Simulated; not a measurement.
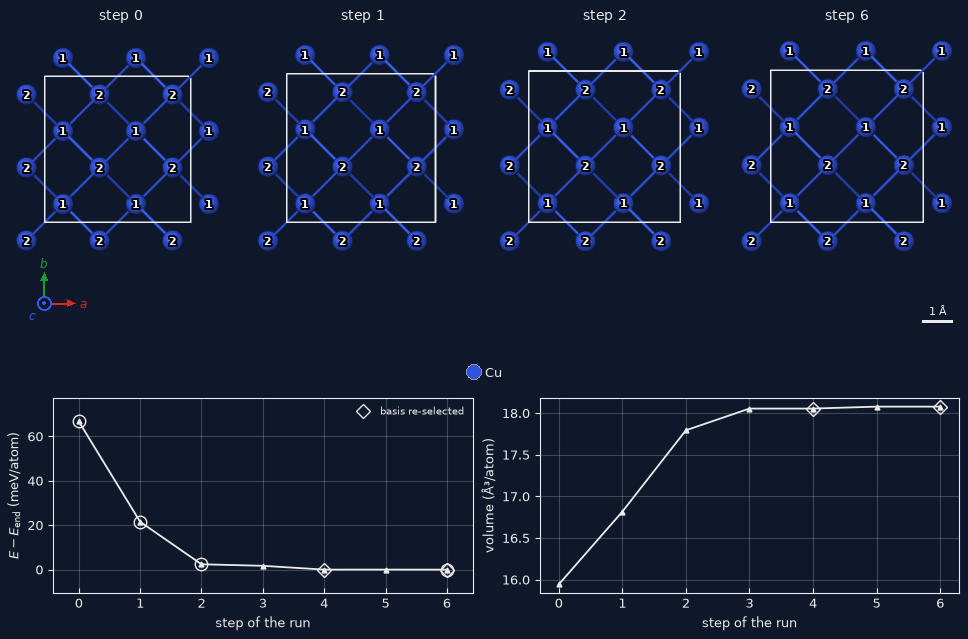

Frames of a relaxation of a crystal of Cu (a generated structure, set up in Fd-3m), marked on the history of the run. The picture is a ball-and-stick view of the conventional cell (4 times the calculation's cell), seen along the c axis. Lengths and directions refer to the drawn axes.

Phase: diamond.

Computed with an electronic-structure code, DFT, r2SCAN, plane waves (500 eV) with PAW, scalar-relativistic. (plane-wave cutoff 500 eV; k-point mesh 11 × 11 × 11; occupations fermi dirac; smearing width 0.1 eV; no spin polarisation; cell and atoms relaxed; force threshold 0.01 eV/Å; at most 60 steps)

### Describe the path.

The atoms keep their places relative to the cell (all moves are under 0.005 Å). The drawn cell changes as follows: a = b = c 5.034 → 5.249 Å (+4.3 %); the volume changes by +13.4 %. Some distances before and after: Cu1–Cu2 2.180 → 2.273 Å. The space group stays Fd-3m (No. 227). After 4 accepted moves (6 points after the start) the energy has fallen by 66.7 meV per atom. All forces vanish by symmetry, so only the cell relaxes. The pressure goes from 11.34 to 0.00 GPa. The SCF was repeated twice at an unchanged geometry on a basis and grid sized afresh for the cell, which shifted the energy by 1.7 meV per atom at most. The run took 55 s on 1 thread of Intel(R) Xeon(R) Platinum 8259CL CPU @ 2.50GHz (Skylake/Cascade Lake) (shared host), peak memory 0.66 GiB. Energy changes below include the shifts from bases selected anew. From step 0 to 1: volume +5.5 %, energy −45.2 meV per atom. From step 1 to 2: volume +5.8 %, energy −19.1 meV per atom. From step 2 to 6: volume +1.6 %, energy −2.4 meV per atom.

```json
{"step": "0", "E − E(0), meV/atom": "0.00", "pressure, GPa": "11.34", "volume, Å³/atom": "15.944", "note": ""}
{"step": "1", "E − E(0), meV/atom": "-45.19", "pressure, GPa": "5.68", "volume, Å³/atom": "16.817", "note": ""}
{"step": "2", "E − E(0), meV/atom": "-64.33", "pressure, GPa": "1.02", "volume, Å³/atom": "17.795", "note": ""}
{"step": "3", "E − E(0), meV/atom": "-65.02", "pressure, GPa": "0.01", "volume, Å³/atom": "18.055", "note": ""}
{"step": "4", "E − E(0), meV/atom": "-66.73", "pressure, GPa": "0.09", "volume, Å³/atom": "18.055", "note": "same geometry, new basis"}
{"step": "5", "E − E(0), meV/atom": "-66.73", "pressure, GPa": "0.00", "volume, Å³/atom": "18.079", "note": ""}
{"step": "6", "E − E(0), meV/atom": "-66.74", "pressure, GPa": "0.00", "volume, Å³/atom": "18.079", "note": "same geometry, new basis"}
```
